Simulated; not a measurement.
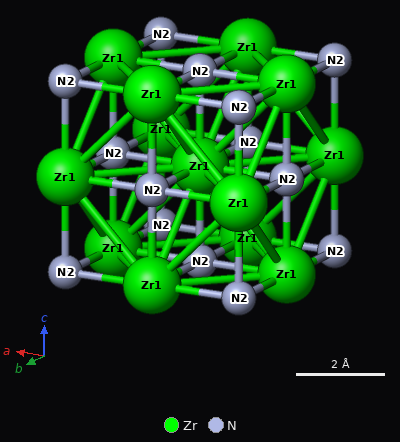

*The structure (ball-and-stick view of the cell 4 times as large as that of the calculation, set on its symmetry axes, seen at an oblique angle; atoms are numbered from 1 in the order of the input).*

Near neighbours in the crystal (not all of them lie inside the picture): Zr has 6 N at 2.28 Å and 12 Zr at 3.22 Å; N has 6 Zr at 2.28 Å.

## ZrN: single-point calculation

ZrN (Fm-3m, 2 atoms in the cell), computed with DFT, LDA, plane waves, PAW, no spin polarisation.

The structure was built on a prototype by a generator; it need not be a known phase. Figures and captions count atoms from 1; the log counts them from 0 in places.

Output:
```
Warning: crystal.symmetry: narrowed to the stabiliser of the k-point mesh — unitary ops 48 → 12; excluded 36 operations that carry a point of the 12×12×12 mesh (shift [0.5, 0.5, 0.5]) off the mesh (the run samples exactly the mesh kpoints.mp_grid names, as under crystal.symmetry.detect: false, and its converged state has the mesh's symmetry, not the crystal's; ε∞, the Born charges and the force constants of a linear response (`dielectric:` by the response, `phonons.method: dfpt`) are averaged over those of the crystal's operations that the state keeps within a tolerance, where `mesh_tensors`, `unaveraged_element` or `gamma_mean_max_change_ev_ang2` stands beside them; a row that `dielectric.field_direction` solves alone is averaged likewise, with nothing beside; a Γ-centred mesh of equal divisions is mapped onto itself by every operation and keeps the whole group, as does a half-shifted one under kpoints.further_shifts: images)
Engine: dft, aarch64-unknown-linux-gnu
Pseudopotentials: kind: paw
Pseudopotential: Zr, paw, valence charge 12, recommended cutoff 420 eV (normal), Zr.paw
Pseudopotential: N, paw, valence charge 5, recommended cutoff 420 eV (normal), N.paw
Functional definition: SPW92
  exchange = slater_x
  correlation = pw_c
Crystal: 2 atoms, lattice volume = 23.575 Å³
Basis set: ecut = 800 eV, 1243 PW (Γ)
Bands: 13, of which v1, the nominal top of the filled ones, is band 9 counted from 1 (8 counted from 0)
Symmetry: 12 space group operations
k-points: 182 of 1728
Non-local potential: Zr, projectors of the file, l = 0: 3, l = 1: 2, l = 2: 2, l = 3: 2
Non-local potential: N, projectors of the file, l = 0: 2, l = 1: 2, l = 2: 1
PAW form: soft (Blöchl's): semilocal exchange-correlation on the pseudo side does not see the compensation charge
PAW frozen core: Zr, regenerated for the run's functional, and the local potential with it (the file was generated under x = pbe(κ = 0.804, μ = 0.2195149727645171), c = pbe(β = 0.06672455060314922))
PAW frozen core: N, regenerated for the run's functional, and the local potential with it (the file was generated under x = pbe(κ = 0.804, μ = 0.2195149727645171), c = pbe(β = 0.06672455060314922))
PAW one-centre angular grid: Zr, 590 points (default); XC on 64 Gauss nodes
PAW one-centre angular grid: N, 110 points (default); XC on 64 Gauss nodes
Initial density: superposition of atomic densities (neutral atoms: chi_scale 0, normalization atom), corrected by the library's trained network
Initial wavefunctions: pseudopotential atomic-orbital guess
Functional: x = slater, c = lda
SCF iter   1: F=—  HF=-4455.344631 eV  |F-HF|=—  |Δ(HF+E_count)|=         —  Δρ=8.58e-3  dr2=1.58e-2  ethr=1.77e-3  ⟨swp⟩=5.1  Hψ=11836  notcnv=0
preconditioner: auto → none  [metal: Δε(μ)=0.030 eV  Ē_g=18.893 eV  σ=0.050 eV  W_gap=0.33  n_scr=8 (ndim 8)  ℏωp=29.6 eV  f_vac=0.000  D(μ)=0.76/eV (n_scr^D=8)  sad-step TF]
SCF iter   2: F=—  HF=-4455.342610 eV  |F-HF|=—  |Δ(HF+E_count)|=   2.02e-3  Δρ=5.39e-3  dr2=7.07e-3  ethr=9.32e-5  ⟨swp⟩=1.4  Hψ=3903  notcnv=0
SCF iter   3: F=—  HF=-4455.341121 eV  |F-HF|=—  |Δ(HF+E_count)|=   1.49e-3  Δρ=7.94e-4  dr2=6.05e-5  ethr=4.16e-5  ⟨swp⟩=2.1  Hψ=2810  notcnv=0  defer=2
SCF iter   4: F=—  HF=-4455.341098 eV  |F-HF|=—  |Δ(HF+E_count)|=   2.36e-5  Δρ=1.31e-4  dr2=2.61e-6  ethr=3.56e-7  ⟨swp⟩=2.2  Hψ=3790  notcnv=0  defer=2
SCF iter   5: F=—  HF=-4455.341097 eV  |F-HF|=—  |Δ(HF+E_count)|=   7.14e-7  Δρ=4.86e-5  dr2=5.89e-7  ethr=1.54e-8  ⟨swp⟩=1.8  Hψ=2704  notcnv=0  defer=2
SCF iter   6: F=-4455.341097 eV  HF=-4455.341097 eV  |F-HF|=4.08e-8  |Δ(HF+E_count)|=   2.02e-7  Δρ=1.57e-5  dr2=4.76e-8  ethr=5.88e-10  ⟨swp⟩=7.5  Hψ=14822  notcnv=0
SCF 1 converged in 6 iterations: F = -4455.341097 eV  dr2 = 4.76e-8
  greatest PAW one-centre occupation: 0.997 electrons in one spin orbital (limit 2), on the Zr atom at site 0 (counted from 0), in its partial waves of l = 0
```

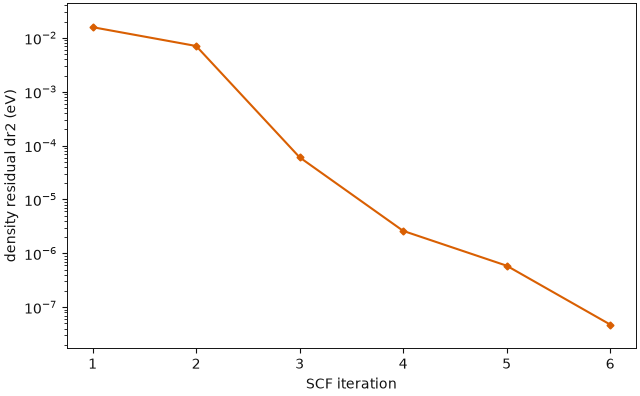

*Convergence of the self-consistent field: density residual dr2 against the SCF iteration.*

The residual falls at every step.

```
SCF converged after 6 iterations
Free energy (F): -4455.341097 eV
Harris-Foulkes:  -4455.341097 eV  (|F-HF|=4.08e-8)
Internal energy: -4455.340153 eV  (E = F + TS)
E sigma→0 (E₀):  -4455.340625 eV
Entropy (-TS):   -0.000944 eV (-0.472 meV/atom)
Fermi energy:    17.736883 eV
--- Per-component energies (eV) ---
  E_band       = -23.015580
  E_kinetic    = 468.542286
  E_local      = -615.249395  (includes V_loc(G=0)·N_el)
  E_nonlocal   = 128.821019
  E_hartree    = 183.889503
  E_xc         = -222.738765
  E_vxc        = -270.263887  (∫ρ·V_xc dr)
  E_paw        = -2966.556743  (= ΣΔE_a)
  E_vpaw       = -102.640030  (= ΣTr[D̂ρ^β])
  E_aug_tail   = 0.000000  (compensation charges beyond the density's cutoff)
  E_ewald      = -1432.498501
  E_core_change = 0.450445  (= ΣΔE_core)
  E_smearing   = -0.000944  (= −TS)
  E_closure    = -0.000000  (closes the sum)
  Σ components = -4455.341097   (vs F -4455.341097, Δ=0.00e0)
--- Forces (eV/Å), atoms counted from 1 ---
  atom   1  Zr     0.00000000    -0.00000000     0.00000000
  atom   2  N     -0.00000000     0.00000000    -0.00000000
  max |Σ_I F_I| component: 2.45e-29 eV/Å
--- Stress (GPa, compression-positive) ---
       -4.860312      -0.240599      -0.240599
       -0.240599      -4.860312      -0.240599
       -0.240599      -0.240599      -4.860312
  P = ⅓ Tr σ = -4.8603 GPa (-48.603 kbar)
--- Band table (eV; the first three rows and the last of 182) ---
  k-point 0: bands = ["-31.5961", "-9.2677", "-9.2425", "-9.2425", "1.6537", "14.9377", "14.9870", "14.9870", "17.3852", "17.3852", "17.3904", "19.5138", "19.5138"]
  k-point 1: bands = ["-31.5824", "-9.3827", "-9.2692", "-9.2433", "1.8512", "14.1718", "14.3975", "14.6931", "17.5181", "17.5409", "17.9001", "19.8344", "20.4113"]
  k-point 2: bands = ["-31.5515", "-9.6470", "-9.2982", "-9.2581", "2.2915", "13.0185", "13.5815", "13.9238", "17.8892", "18.0200", "18.5790", "20.9114", "21.7783"]
  k-point 181: bands = ["-31.4355", "-10.4783", "-9.4017", "-9.3537", "3.8787", "10.1694", "12.0441", "12.1101", "20.4169", "20.7307", "20.8754", "23.3332", "25.5397"]
```

File rho_z.tsv:
```
# z_ang	rho[e/angstrom^3]
# format = dft-planar-average/11
# lattice	0.000000000	2.275823971	2.275823971
# lattice	2.275823971	0.000000000	2.275823971
# lattice	2.275823971	2.275823971	0.000000000
# sites	2
# site	40	2.275823971	2.275823971	2.275823971
# site	7	0.000000000	0.000000000	0.000000000
0.000000	6.821313e-1
0.107283	6.753825e-1
0.214567	6.552214e-1
0.321850	6.236171e-1
0.429133	5.875155e-1
0.536417	5.590255e-1
0.643700	5.512596e-1
0.750984	5.726863e-1
0.858267	6.235203e-1
0.965550	6.958628e-1
1.072834	7.765514e-1
1.180117	8.511937e-1
1.287400	9.088943e-1
1.394684	9.457210e-1
1.501967	9.643143e-1
1.609251	9.697072e-1
1.716534	9.643143e-1
1.823817	9.457210e-1
1.931101	9.088943e-1
2.038384	8.511937e-1
2.145667	7.765514e-1
2.252951	6.958628e-1
2.360234	6.235203e-1
2.467518	5.726863e-1
2.574801	5.512596e-1
2.682084	5.590255e-1
2.789368	5.875155e-1
2.896651	6.236171e-1
3.003934	6.552214e-1
3.111218	6.753825e-1
```

File v_z.tsv:
```
# z_ang	v_es[eV]	v_tot[eV]
# format = dft-planar-average/11
# xc	lda
# density_cutoff_ev	3200
# datasets	Zr=:simpson_from_first_knot:soft:shift=-1684182	N=:simpson_from_first_knot:soft:shift=-528844
# lattice	0.000000000	2.275823971	2.275823971
# lattice	2.275823971	0.000000000	2.275823971
# lattice	2.275823971	2.275823971	0.000000000
# sites	2
# site	40	2.275823971	2.275823971	2.275823971
# site	7	0.000000000	0.000000000	0.000000000
0.000000	8.796886e0	-3.611379e0
0.107283	8.905605e0	-3.497288e0
0.214567	9.203100e0	-3.186487e0
0.321850	9.606262e0	-2.770151e0
0.429133	9.978109e0	-2.397055e0
0.536417	1.014133e1	-2.257703e0
0.643700	9.906317e0	-2.552991e0
0.750984	9.149989e0	-3.413224e0
0.858267	7.862634e0	-4.849509e0
0.965550	6.156909e0	-6.740253e0
1.072834	4.284456e0	-8.814144e0
1.180117	2.519291e0	-1.077229e1
1.287400	1.011586e0	-1.244138e1
1.394684	-1.458389e-1	-1.371434e1
1.501967	-8.733990e-1	-1.450841e1
1.609251	-1.122115e0	-1.477835e1
1.716534	-8.733990e-1	-1.450841e1
1.823817	-1.458389e-1	-1.371434e1
1.931101	1.011586e0	-1.244138e1
2.038384	2.519291e0	-1.077229e1
2.145667	4.284456e0	-8.814144e0
2.252951	6.156909e0	-6.740253e0
2.360234	7.862634e0	-4.849509e0
2.467518	9.149989e0	-3.413224e0
2.574801	9.906317e0	-2.552991e0
2.682084	1.014133e1	-2.257703e0
2.789368	9.978109e0	-2.397055e0
2.896651	9.606262e0	-2.770151e0
3.003934	9.203100e0	-3.186487e0
3.111218	8.905605e0	-3.497288e0
```

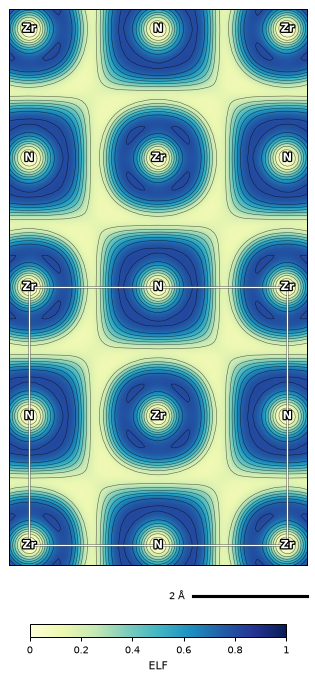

*Electron localisation function on the (100) plane of the conventional cell.*

Atoms in the plane: Zr and N. Zr–N (2.28 Å): the ELF peaks at about 0.80 in the valence shell of N, 0.7 Å from its nucleus, and drops to about 0.15 between the two atoms (no shared pair; the contact is polar). Zr–Zr (3.22 Å): the ELF is about 0.15 at the midpoint; no localised pair between them. The strong features right at Zr lie inside the PAW spheres (semicore, d or f shells) and say nothing about bonding. In a PAW calculation such maps are meaningful between the atoms, not at the nuclei.

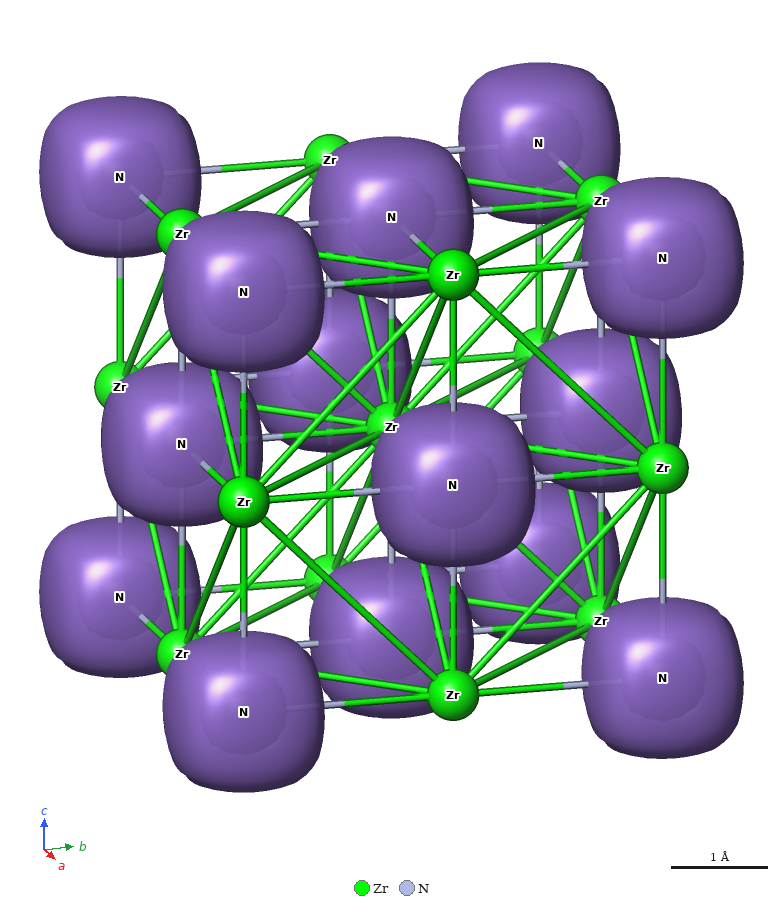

*Isosurface of the electron localisation function at 0.7 (purple), seen slightly off an axis. Core shells and regions of very low density are left out. Sticks mark near contacts. The outline is the cell set on symmetry axes.*

Values along some short contacts: Zr–N (2.28 Å): the ELF peaks at about 0.80 in the valence shell of N, 0.7 Å from its nucleus, and drops to about 0.15 between the two atoms (a polar contact without a shared pair, in a metal). Zr–Zr (3.22 Å): the ELF is about 0.15 at the midpoint (no shared electron pair).

The run was set up as follows.

The input:
```yaml
crystal:
  lattice:
    - [0.0, 2.2758239707, 2.2758239707]
    - [2.2758239707, 0.0, 2.2758239707]
    - [2.2758239707, 2.2758239707, 0.0]
  atoms:
    - { symbol: Zr, position: [0.5, 0.5, 0.5] }
    - { symbol: "N", position: [0.0, 0.0, 0.0] }
basis:
  ecutwfc: "800 eV"
  ecutrho_ratio: 4
kpoints:
  mp_grid: { grid: [12, 12, 12], shift: [0.5, 0.5, 0.5] }
hamiltonian:
  xc: lda
scf:
  occupations: { method: gaussian, width: 0.05 }
output:
  forces: true
  stress: true
  write_density: true
  write_potential: true
  elf: true
  volumetric_format: npy
```

Launch command:
```bash
dft run input.yaml --threads 4 --pin off --max-ram 4096MiB --backend cpu --events-out ev --progress --plain --runs-dir out
```

Summary:

- outcome: converged
- space group (tolerance 0.01 Å): Fm-3m (225)
- electrons treated: 17
- free energy: −4455.3411 eV
- Fermi energy: 17.737 eV
- pressure: −4.86 GPa
- largest force (length of the vector): under 0.001 eV/Å
- hardware: 4 threads of an Arm (aarch64) CPU, shared host
- wall time: 5 s (CPU time 18 s)
- peak memory: 0.5 GiB

Settings noted for this run: basis.ecutwfc = "800 eV", kpoints.mp_grid.shift = [0.5, 0.5, 0.5], hamiltonian.xc = "lda". The program warns: the k-point mesh lowers the symmetry that the run can use. The cell holds an odd number of electrons but the run has no spin polarisation.
